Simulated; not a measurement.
# MgCd3Te4: what the fields show

Input

```
crystal:
  lattice:
    - [4.6695667, 0.0, 0.0]
    - [0.0, 4.6695667, 0.0]
    - [0.0, 0.0, 13.1342212]
  atoms:
    - { symbol: Mg, position: [0.0, 0.0, 0.5] }
    - { symbol: Cd, position: [0.0, 0.0, 0.0] }
    - { symbol: Cd, position: [0.5, 0.5, 0.252485] }
    - { symbol: Cd, position: [0.5, 0.5, 0.747515] }
    - { symbol: Te, position: [0.5, 0.0, 0.379283] }
    - { symbol: Te, position: [0.0, 0.5, 0.620717] }
    - { symbol: Te, position: [0.5, 0.0, 0.873779] }
    - { symbol: Te, position: [0.0, 0.5, 0.126221] }
basis:
  ecutwfc: 420
kpoints:
  mp_grid: { grid: [6, 6, 2] }
hamiltonian:
  xc: pbe
scf:
  occupations: { method: gaussian, width: 0.02 }
output:
  forces: true
  stress: true
  eigenvalues: true
  write_density: true
  write_potential: true
  elf: true
  volumetric_format: npy
relax:
  adjacent_minimum: "off"
  f_tol: 0.01
  max_steps: 80
  cell: { stress_tol: 0.05 }
```

Command:

```sh
dft run input.yaml --threads 4 --pin off --max-ram 8192MiB --backend cpu --events-out ev --progress --plain --runs-dir out
```

Below, planes, directions and counts refer to the conventional cell (a = 4.67 Å, b = 4.67 Å, c = 13.13 Å, α = 90.00°, β = 90.00°, γ = 90.00°).

Space group P-4m2; a structure generated by program, which may or may not match a known phase.

Method: DFT PBE, scalar-relativistic, plane waves, PAW.

In a PAW calculation such maps are meaningful between the atoms, not at the nuclei.

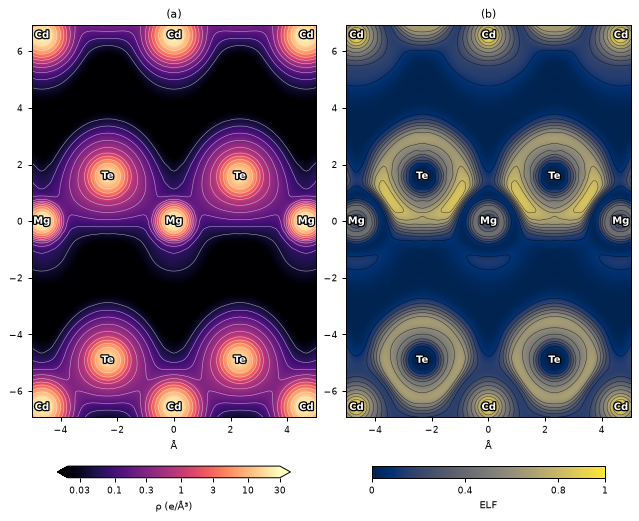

Figure 1. (a) valence charge density (pseudo); (b) electron localisation function on the (100) plane of the conventional cell.

Question: What do the fields say about this system?

Answer:
- The section cuts through Mg, Cd and Te sites.
- Mg–Te (2.82 Å): ρ at the midpoint is about 0.3 e/Å³; the ELF peaks at about 0.85 in the valence shell of Te, 1.4 Å from its nucleus, and is about 0.85 at the midpoint.
- Cd–Te (2.86 Å): the density is about 0.32 e/Å³ at the midpoint; the ELF is about 0.50 at the midpoint and 0.15 at its lowest between the atoms.
- Between the atoms the lowest density in this plane is 0.005 e/Å³.
- The features right at Cd lie inside the PAW spheres, where the map follows smoothed inner orbitals and isn't to be read closely.

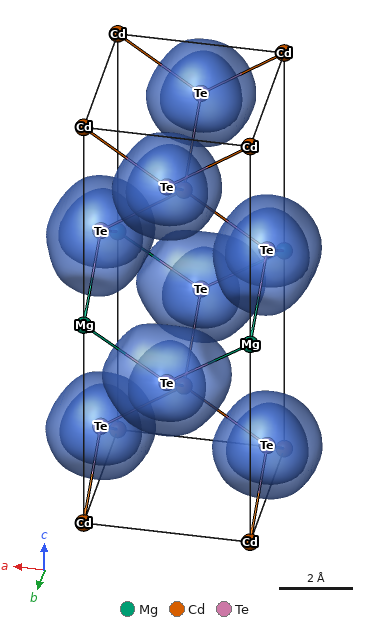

Figure 2. Isosurface of the electron localisation function at 0.6 (blue), seen at an oblique angle. Only the valence region is drawn (cores and ρ < 0.01 e/Å³ removed). Sticks mark near contacts.

Question: Describe the localisation domains.

Answer: The ELF exceeds this value in four regions wrapped around Te (the valence shell of each), counted in one cell of 8 atoms. Any copies at cell faces, edges or corners count once.

Question: Does the calculation give a band gap?

Answer: It is gapped, with a Kohn–Sham gap of 0.96 eV at the computed k-points, an upper bound to the gap of this method.

The PBE cell relaxation behind this (8 atoms in its input) needed 24 s of wall time on 4 threads of Intel Xeon Platinum 8259CL (Skylake/Cascade Lake), with a peak memory of 1.1 GiB. The host was shared, so the time is rough. The program was a development build.
